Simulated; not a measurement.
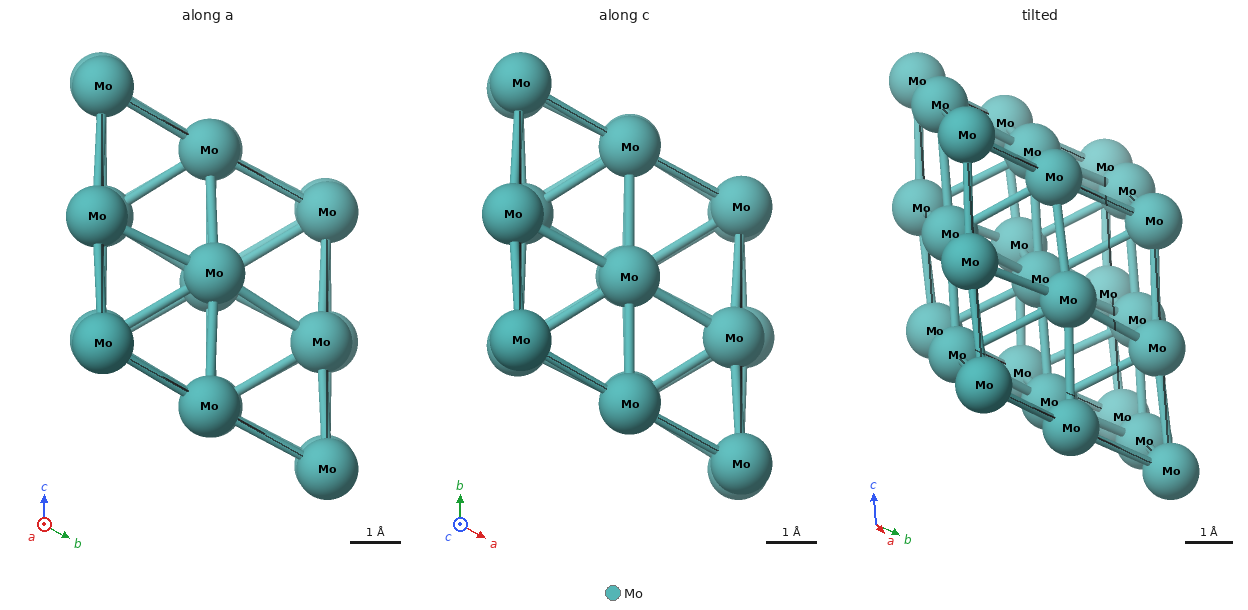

View along the a axis, along the c axis and slightly off an axis, drawn as a ball-and-stick model. One unit cell is framed, with atoms on its boundary repeated.

Edges and angles: a = 5.398 Å, b = 5.446 Å, c = 5.475 Å, α = 108.90°, β = 110.02°, γ = 108.85°.

The bonds drawn are Mo–Mo up to 2.95 Å (cut-off distances).

Q: How many atoms make up the cell?

A: 8 (molybdenum), counting shared atoms by their share.

Q: What is the coordination of Mo?

A: Eight Mo in a distorted cubic arrangement at about 2.6 to 2.9 Å. Some metal-metal contacts may not be counted.

Q: What extended units do the bonds make?

A: The bonds build a three-dimensional framework.

Q: Which higher symmetry does the arrangement come close to?

A: It is a distorted form of a body-centred cubic structure, space group Im-3m (No. 229) within 0.25 Å: body-centred cubic (W type).

Origin: a known structure type with the cell strained and the atoms shaken on purpose; unrelaxed. The program was used for an electronic-structure calculation on it.

At this level of theory the cell isn't at rest (force components up to 1.3 eV/Å), so its distances can differ from those at equilibrium, the more so the softer the solid.

The run behind this (8 atoms in its input) needed 21 s (wall time) on one thread (processor not recorded). The program was a development build.
